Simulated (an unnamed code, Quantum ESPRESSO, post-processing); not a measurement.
# honeycomb ZnO, 1 layer in a field-effect set-up, part 4 of 7

Aim: where the induced charge goes and how the bands change when honeycomb ZnO, 1 layer is doped by a gate.

Quantum ESPRESSO 7.5; plane-wave DFT, PBE, GBRV ultrasoft pseudopotentials; geometry by the unnamed code with PAW datasets.

So far. Step 3 (Self-consistent run: neutral sheet, no gate): The run needed 16 iterations to bring the estimated error under 1e-07 Ry. Step 6 (Band structure: neutral sheet, no gate): Along this path the valence top lies at Γ and the conduction bottom at Γ.

**7. SCF with pw.x: charge -0.0375 e against a gate**

gate = .true. adds a charged plate at zgate that balances tot_charge; a barrier (block_1 to block_2, block_height) keeps the electrons off it, and dipfield leaves the far side free of field. Negative tot_charge adds electrons. The total energies that the log prints beside a gate are not used here.

Input file g1.in:

```
&control
  prefix = 'g1'
  outdir = './out'
  pseudo_dir = './pseudo'
  calculation = 'scf'
  tprnfor = .true.
  tefield = .true.
  dipfield = .true.
  gate = .true.
/
&system
  ibrav = 0
  nat = 2
  ntyp = 2
  ecutwfc = 40
  ecutrho = 200
  occupations = 'smearing'
  smearing = 'fd'
  degauss = 0.004
  edir = 3
  emaxpos = 0.251636
  eopreg = 0.01
  eamp = 0.0
  zgate = 0.263636
  block = .true.
  block_1 = 0.172727
  block_2 = 0.354545
  block_height = 2.0
  tot_charge = -0.0375
  nbnd = 19
/
&electrons
  conv_thr = 1e-07
  mixing_beta = 0.4
  electron_maxstep = 120
  mixing_mode = 'local-TF'
  startingpot = 'file'
/
ATOMIC_SPECIES
  O   15.9990  o_pbe_v1.2.uspp.F.UPF
  Zn  65.3800  zn_pbe_v1.uspp.F.UPF
CELL_PARAMETERS angstrom
  3.27764991875908 0.00000000000000 -0.00000000000000
  -1.63882495937954 2.83852809435737 -0.00000000000000
  -0.00000000000000 -0.00000000000000 22.00000000000000
ATOMIC_POSITIONS crystal
  O   0.666666666667 0.333333333333 0.500000046269
  Zn  0.333333333333 0.666666666667 0.499999953731
K_POINTS automatic
  12 12 1 0 0 0
```

Command:

```bash
> cp -r out/g0.save out/g1.save
> OMP_NUM_THREADS=1 mpirun -n 4 pw.x -nk 4 -in g1.in > g1.out
```

The program printed:

```text
[banner, memory and clock lines left out]
Program PWSCF v.7.5 starts
[citation notice left out]

[...]
Message from routine setup:
[...]
bravais-lattice index     =            0
     lattice parameter (alat)  =       6.1939  a.u.
     unit-cell volume          =    1381.2588 (a.u.)^3
     number of atoms/cell      =            2
     number of atomic types    =            2
     number of electrons       =        26.04
     number of Kohn-Sham states=           19
     kinetic-energy cutoff     =      40.0000  Ry
     charge density cutoff     =     200.0000  Ry
     scf convergence threshold =      1.0E-07
     mixing beta               =       0.4000
     number of iterations used =            8  local-TF  mixing
     Exchange-correlation= SLA  PW   PBE  PBE
                           (   1   4   3   4   0   0   0)

[...]
PseudoPot. # 1 for O  read from file:
     ./pseudo/o_pbe_v1.2.uspp.F.UPF
     Pseudo is Ultrasoft + core correction, Zval =  6.0
     Generated by new atomic code, or converted to UPF format
     Using radial grid of  737 points,  5 beta functions with:
                l(1) =   0
                l(2) =   0
                l(3) =   1
                l(4) =   1
                l(5) =   2
     Q(r) pseudized with  8 coefficients,  rinner =    0.900   0.900   0.900
                                                       0.900   0.900

     PseudoPot. # 2 for Zn read from file:
     ./pseudo/zn_pbe_v1.uspp.F.UPF
     Pseudo is Ultrasoft, Zval = 20.0
     Generated by new atomic code, or converted to UPF format
     Using radial grid of  943 points,  6 beta functions with:
                l(1) =   0
                l(2) =   0
                l(3) =   1
                l(4) =   1
                l(5) =   2
                l(6) =   2
     Q(r) pseudized with  8 coefficients,  rinner =    1.100   1.100   1.100
                                                       1.100   1.100

     atomic species   valence    mass     pseudopotential
     O                 6.00    15.99900     O ( 1.00)
     Zn               20.00    65.38000     Zn( 1.00)

      6 Sym. Ops. (no inversion) found

                                    s                        frac. trans.

      isym =  1     identity

 cryst.   s( 1) = (     1          0          0      )
                  (     0          1          0      )
                  (     0          0          1      )

 cart.    s( 1) = (  1.0000000  0.0000000  0.0000000 )
                  (  0.0000000  1.0000000  0.0000000 )
                  (  0.0000000  0.0000000  1.0000000 )

      isym =  2     120 deg rotation - cryst. axis [0,0,1]

 cryst.   s( 2) = (     0          1          0      )
                  (    -1         -1          0      )
                  (     0          0          1      )

 cart.    s( 2) = ( -0.5000000 -0.8660254  0.0000000 )
                  (  0.8660254 -0.5000000  0.0000000 )
                  (  0.0000000  0.0000000  1.0000000 )

      isym =  3     120 deg rotation - cryst. axis [0,0,-1]

 cryst.   s( 3) = (    -1         -1          0      )
                  (     1          0          0      )
                  (     0          0          1      )

 cart.    s( 3) = ( -0.5000000  0.8660254  0.0000000 )
                  ( -0.8660254 -0.5000000  0.0000000 )
                  (  0.0000000  0.0000000  1.0000000 )

      isym =  4     inv. 180 deg rotation - cart. axis [1,0,0]

 cryst.   s( 4) = (    -1          0          0      )
                  (     1          1          0      )
                  (     0          0          1      )

 cart.    s( 4) = ( -1.0000000  0.0000000  0.0000000 )
                  (  0.0000000  1.0000000  0.0000000 )
                  (  0.0000000  0.0000000  1.0000000 )

      isym =  5     inv. 180 deg rotation - cryst. axis [0,1,0]

 cryst.   s( 5) = (     1          1          0      )
                  (     0         -1          0      )
                  (     0          0          1      )

 cart.    s( 5) = (  0.5000000  0.8660254  0.0000000 )
                  (  0.8660254 -0.5000000  0.0000000 )
                  (  0.0000000  0.0000000  1.0000000 )

      isym =  6     inv. 180 deg rotation - cryst. axis [1,1,0]

 cryst.   s( 6) = (     0         -1          0      )
                  (    -1          0          0      )
                  (     0          0          1      )

 cart.    s( 6) = (  0.5000000 -0.8660254  0.0000000 )
                  ( -0.8660254 -0.5000000  0.0000000 )
                  (  0.0000000  0.0000000  1.0000000 )

[...]
number of k points=    19  Fermi-Dirac smearing, width (Ry)=  0.0040
[...]
Dense  grid:    65839 G-vectors     FFT dimensions: (  27,  27, 192)

     Smooth grid:    47267 G-vectors     FFT dimensions: (  25,  25, 180)

     Adding charged plate to compensate the charge of the system - add_gatefield
     see PRB 89, 245406 (2014), works only for 2D systems perpendicular to z
                                i.e. 3rd lattice vector is (0,0,c)

        prefactor of the potential in [Ha a.u.]:    -0.007092
               position of the gate within cell:     0.26364
         ion-gate + gate-gate contribution to the total energy:    -2.763576
                         gate-gate contribution:     0.001843

        Adding potential to prevent charge spilling into region of the gate
[...]
Dipole               -0.2598 Ry au,         -0.6604 Debye
[...]
total energy              =    -496.44109747 Ry
     estimated scf accuracy    <       0.00013653 Ry

     iteration #  5     ecut=    40.00 Ry     beta= 0.40
[...]
[...]
------------------
[...]
negative rho (up, down):  4.032E-03 0.000E+00

[...]
Dipole               -0.2590 Ry au,         -0.6583 Debye
[...]
total energy              =    -496.44109704 Ry
     estimated scf accuracy    <       0.00006326 Ry

     iteration #  6     ecut=    40.00 Ry     beta= 0.40
[...]
[...]
------------------
[...]
negative rho (up, down):  2.499E-03 0.000E+00

[...]
Dipole               -0.2551 Ry au,         -0.6484 Debye
[...]
total energy              =    -496.44104507 Ry
     estimated scf accuracy    <       0.00005342 Ry

[...]
iteration # 10     ecut=    40.00 Ry     beta= 0.40
[...]
[...]
------------------
[...]
negative rho (up, down):  8.384E-04 0.000E+00

[...]
Dipole               -0.2954 Ry au,         -0.7508 Debye
[...]
total energy              =    -496.44099186 Ry
     estimated scf accuracy    <       0.00000735 Ry

     iteration # 11     ecut=    40.00 Ry     beta= 0.40
[...]
[...]
------------------
[...]
negative rho (up, down):  7.956E-04 0.000E+00

[...]
Dipole               -0.2955 Ry au,         -0.7510 Debye
[...]
total energy              =    -496.44099336 Ry
     estimated scf accuracy    <       0.00000015 Ry

     iteration # 12     ecut=    40.00 Ry     beta= 0.40
[...]
[...]
------------------
[...]
negative rho (up, down):  7.010E-04 0.000E+00

[...]
Dipole               -0.2957 Ry au,         -0.7516 Debye
[...]
total energy              =    -496.44099352 Ry
     estimated scf accuracy    <       0.00000015 Ry

     iteration # 13     ecut=    40.00 Ry     beta= 0.40
[...]
[...]
------------------
[...]
negative rho (up, down):  6.970E-04 0.000E+00

[...]
Dipole               -0.2958 Ry au,         -0.7519 Debye
[...]
End of self-consistent calculation

          k = 0.0000 0.0000 0.0000 (  5951 PWs)   bands (ev):

  -127.1416 -81.4803 -81.2540 -81.2540 -20.8332  -9.5413  -9.5413  -8.1225
    -8.1039  -8.1039  -5.9583  -3.3815  -3.3815  -1.7451   1.1918   1.7328
     2.3212   3.0716   4.0816

     occupation numbers
     1.0000   1.0000   1.0000   1.0000   1.0000   1.0000   1.0000   1.0000
     1.0000   1.0000   1.0000   1.0000   1.0000   0.9983   0.0000   0.0000
     0.0000   0.0000   0.0000

          k = 0.0000 0.0962 0.0000 (  5913 PWs)   bands (ev):

  -127.1416 -81.4803 -81.2541 -81.2540 -20.8014  -9.5540  -9.4948  -8.1588
    -8.1139  -8.1066  -5.8385  -3.7842  -3.5008  -1.3463   1.2796   1.8513
     2.4372   3.2042   4.2210

     occupation numbers
     1.0000   1.0000   1.0000   1.0000   1.0000   1.0000   1.0000   1.0000
     1.0000   1.0000   1.0000   1.0000   1.0000   0.2836   0.0000   0.0000
     0.0000   0.0000   0.0000

[...]
the Fermi energy is    -1.3967 ev

!    total energy              =    -496.44099355 Ry
     estimated scf accuracy    <       0.00000007 Ry
     smearing contrib. (-TS)   =      -0.00019951 Ry
     internal energy E=F+TS    =    -496.44079403 Ry

     The total energy is F=E-TS. E is the sum of the following terms:
     one-electron contribution =   -1946.90137635 Ry
     hartree contribution      =     973.29747040 Ry
     xc contribution           =     -49.53934771 Ry
     ewald contribution        =     529.46523973 Ry
     electric field correction =       0.00079610 Ry
     gate field correction     =      -2.76357621 Ry

     convergence has been achieved in  13 iterations

     negative rho (up, down):  6.970E-04 0.000E+00

     Forces acting on atoms (cartesian axes, Ry/au):

     atom    1 type  1   force =     0.00000000    0.00000000   -0.00446168
     atom    2 type  2   force =     0.00000000    0.00000000    0.00446168
     The non-local contrib.  to forces
     atom    1 type  1   force =     0.00000000    0.00000000   -0.03318452
     atom    2 type  2   force =     0.00000000   -0.00000000   -0.00917229
     The ionic contribution  to forces
     atom    1 type  1   force =    -0.00000000    0.00000000    0.00008156
     atom    2 type  2   force =     0.00000000   -0.00000000   -0.00008156
     The local contribution  to forces
     atom    1 type  1   force =    -0.00000000    0.00000000   -0.04865316
     atom    2 type  2   force =     0.00000000   -0.00000000   -0.24299908
     The core correction contribution to forces
     atom    1 type  1   force =    -0.00000000    0.00000000    0.00025053
     atom    2 type  2   force =     0.00000000    0.00000000    0.00000000
     The Hubbard contrib.    to forces
     atom    1 type  1   force =     0.00000000    0.00000000    0.00000000
     atom    2 type  2   force =     0.00000000    0.00000000    0.00000000
     The SCF correction term to forces
     atom    1 type  1   force =     0.00000000   -0.00000000   -0.00014206
     atom    2 type  2   force =    -0.00000003    0.00000002   -0.00052695

     Gate contribution to forces:
     atom    1 type  1   force =     0.00000000    0.00000000    0.04487180
     atom    2 type  2   force =     0.00000000    0.00000000    0.14957273

     Total force =     0.006310     Total SCF correction =     0.000546

[...]
```

This step gave:

| Item | Value |
| --- | --- |
| Fermi energy | -1.397 eV |

The run needed 13 iterations to bring the estimated error under 1e-07 Ry.

**8. Valence density**

Input file g1.rho.in:

```
&inputpp
  prefix = 'g1'
  outdir = './out'
  filplot = 'g1.rho.dat'
  plot_num = 0
/
```

Command:

```bash
> OMP_NUM_THREADS=1 mpirun -n 4 pp.x -in g1.rho.in > g1.rho.out
```

Numbers from this step:

```
electrons by integration : 26.04 e
```

The density integrates to 26.038 electrons, as the 26.04 of the input ask.

**9. Electrostatic potential**

The potential should show the barrier, the kink at the plate, the step of the dipole correction and a flat far side.

Input file g1.pot.in:

```
&inputpp
  prefix = 'g1'
  outdir = './out'
  filplot = 'g1.pot.dat'
  plot_num = 11
/
```

Command:

```bash
> OMP_NUM_THREADS=1 mpirun -n 4 pp.x -in g1.pot.in > g1.pot.out
```

The program printed:

```text
[banner, memory and clock lines left out]
Program POST-PROC v.7.5 starts
[citation notice left out]

[...]
./out/g1.save/

[...]
negative rho (up, down):  6.970E-04 0.000E+00

     Adding external electric field

     Computed dipole along edir(3) :
        Dipole               -0.2958 Ry au,         -0.7519 Debye
        Dipole field         -0.0027 Ry au,

        Potential amp.        0.2215 Ry
        Total length         41.1582 bohr

     Calling punch_plot, plot_num =  11

     Adding external electric field

     Computed dipole along edir(3) :
        Dipole               -0.2958 Ry au,         -0.7519 Debye
        Dipole field         -0.0027 Ry au,

        Potential amp.        0.2215 Ry
        Total length         41.1582 bohr

     Writing data to file  g1.pot.dat
     Message from routine chdens:
     namelist plot not found or invalid, exiting
```

Electrostatic potential energy of an electron, with the sawtooth; zero at the Fermi level. Table of potential energy, planar mean by z:

```tsv
z (Å)	potential energy, planar mean (eV)
0	3.35
2	3.35
4	28.1
6	27.7
8	1.90
10	1.18
12	1.33
14	3.34
16	3.35
18	3.35
20	3.35
```

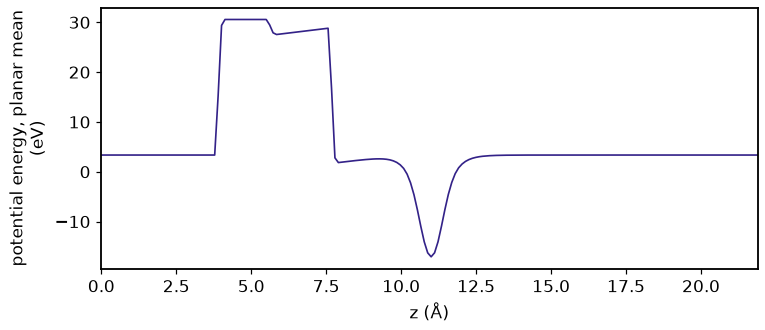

Potential energy, planar mean against z.

**10. Induced charge**

The planar mean oscillates, so the rows of the table below give means over windows of 1 Å about each position, cut where the curve ends. Its maxima inside the range that stand out by 2 % of the span (Å: e/Å³): 10.0: 0.00289, 11.1: 6.6e-4, 12.7: 2.1e-4. Its minima: 10.8: 7.8e-5, 11.6: -5.0e-4.

Table of planar mean by z; means over each step:

```tsv
z (Å)	planar mean (e/Å³)
5	-6.2e-8
6	-1.0e-6
7	-1.4e-5
8	8.7e-5
9	0.00103
10	0.00246
11	3.7e-4
12	-1.5e-4
13	1.7e-4
14	6.4e-5
15	1.4e-5
16	2.5e-6
17	4.4e-7
18	7.5e-8
```

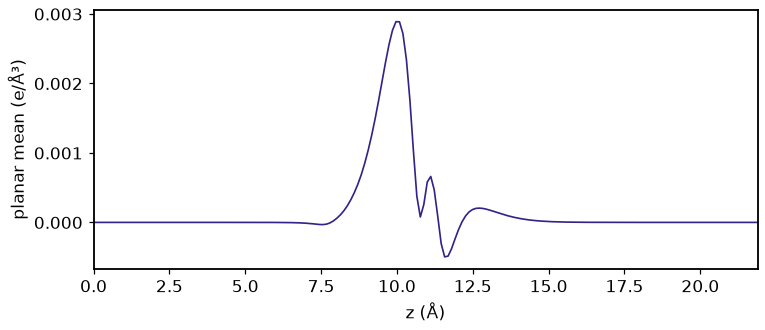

Planar mean against z.

Running integral, electrons below z against z:

```tsv
z (Å)	running integral, electrons below z (e/Å²)
6	-3.1e-7
8	-1.4e-5
10	0.00253
12	0.00374
14	0.00400
16	0.00403
18	0.00403
20	0.00403
```

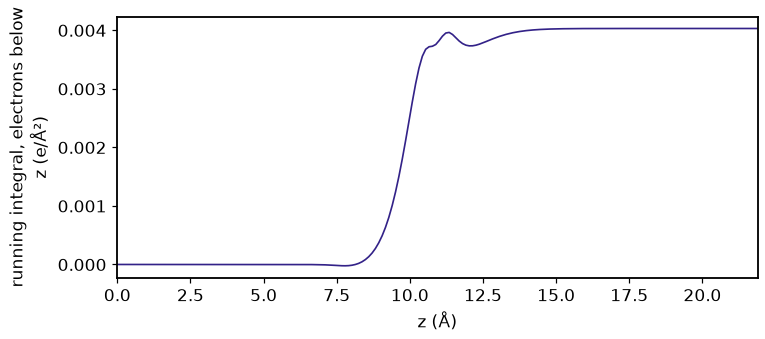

Running integral, electrons below z against z.

**11. Ground state: charge 0.0375 e against a gate**

g2.in is the input of step 7 with these lines changed:

```diff
@@ -1,3 +1,3 @@
 &control
-  prefix = 'g1'
+  prefix = 'g2'
   outdir = './out'
@@ -28,3 +28,3 @@
   block_height = 2.0
-  tot_charge = -0.0375
+  tot_charge = 0.0375
   nbnd = 19
```

Command:

```bash
> cp -r out/g1.save out/g2.save
> OMP_NUM_THREADS=1 mpirun -n 4 pw.x -nk 4 -in g2.in > g2.out
```

The program printed:

```text
[banner, memory and clock lines left out]
Program PWSCF v.7.5 starts
[...]
Message from routine setup:
[...]
number of electrons       =        25.96
     number of Kohn-Sham states=           19
     kinetic-energy cutoff     =      40.0000  Ry
     charge density cutoff     =     200.0000  Ry
[...]
number of k points=    19  Fermi-Dirac smearing, width (Ry)=  0.0040
[...]
Dense  grid:    65839 G-vectors     FFT dimensions: (  27,  27, 192)
[...]
The initial density is read from file :
[...]
negative rho (up, down):  6.950E-04 0.000E+00
[...]
Starting wfcs are   17 randomized atomic wfcs +    2 random wfcs
[...]
negative rho (up, down):  3.530E-04 0.000E+00
[...]
estimated scf accuracy    <       0.03100720 Ry
[...]
negative rho (up, down):  4.023E-04 0.000E+00
[...]
estimated scf accuracy    <       0.01191515 Ry
[...]
negative rho (up, down):  6.227E-04 0.000E+00
[...]
estimated scf accuracy    <       0.00256007 Ry
[...]
negative rho (up, down):  5.735E-04 0.000E+00
[...]
estimated scf accuracy    <       0.00050149 Ry
[...]
negative rho (up, down):  2.775E-04 0.000E+00
[...]
estimated scf accuracy    <       0.00030737 Ry
[...]
negative rho (up, down):  1.694E-04 0.000E+00
[...]
estimated scf accuracy    <       0.00023023 Ry
[...]
negative rho (up, down):  5.188E-04 0.000E+00
[...]
estimated scf accuracy    <       0.00019756 Ry
[...]
negative rho (up, down):  1.965E-03 0.000E+00
[...]
estimated scf accuracy    <       0.00011069 Ry
[...]
negative rho (up, down):  8.380E-04 0.000E+00
[...]
estimated scf accuracy    <       0.00004243 Ry
[...]
negative rho (up, down):  7.086E-04 0.000E+00
[...]
estimated scf accuracy    <       0.00001961 Ry
[...]
negative rho (up, down):  7.095E-04 0.000E+00
[...]
estimated scf accuracy    <       0.00000391 Ry
[...]
negative rho (up, down):  7.188E-04 0.000E+00
[...]
estimated scf accuracy    <       0.00000211 Ry
[...]
negative rho (up, down):  7.297E-04 0.000E+00
[...]
Total length         41.1582 bohr
[...]
estimated scf accuracy    <       0.00000014 Ry
[...]
negative rho (up, down):  7.369E-04 0.000E+00
[...]
Computed dipole along edir(3) :
[...]
Dipole                0.2900 Ry au,          0.7372 Debye
        Dipole field          0.0026 Ry au,
        Potential amp.       -0.2172 Ry
        Total length         41.1582 bohr
[...]
the Fermi energy is    -3.9807 ev
!    total energy              =    -491.30702677 Ry
     estimated scf accuracy    <       0.00000006 Ry
     smearing contrib. (-TS)   =      -0.00025255 Ry
     internal energy E=F+TS    =    -491.30677423 Ry
[...]
one-electron contribution =   -1943.72827843 Ry
     hartree contribution      =     969.68485849 Ry
     xc contribution           =     -49.50030647 Ry
     ewald contribution        =     529.46523973 Ry
     electric field correction =       0.00076537 Ry
     gate field correction     =       2.77094709 Ry
     convergence has been achieved in  14 iterations
     negative rho (up, down):  7.369E-04 0.000E+00
[...]
Total force =     0.006402     Total SCF correction =     0.000380
[...]
```

Read from the output:

```
Fermi energy : -3.981 eV
```

**12. Density by pp.x**

Input file g2.rho.in:

```
&inputpp
  prefix = 'g2'
  outdir = './out'
  filplot = 'g2.rho.dat'
  plot_num = 0
/
```

Command:

```bash
> OMP_NUM_THREADS=1 mpirun -n 4 pp.x -in g2.rho.in > g2.rho.out
```

Read from the output:

- electrons by integration: 25.96 e

(Continued in part 5 of 7.)

[Logs are printed without paths, hosts, clocks, repeated set-up lines and the standing remarks that a program may print on its own settings, such as how far it seeks lower states.]

[Hosts, paths, dates, database ids (printed as entryN), source tags and the programs' standing remarks are cut or masked in the printed files.]

[Maps of the electrostatic potential energy from the unnamed code leave out the sawtooth potential of an applied field or a dipole correction, so their vacuum need not be flat; planar profiles and work functions include it.]
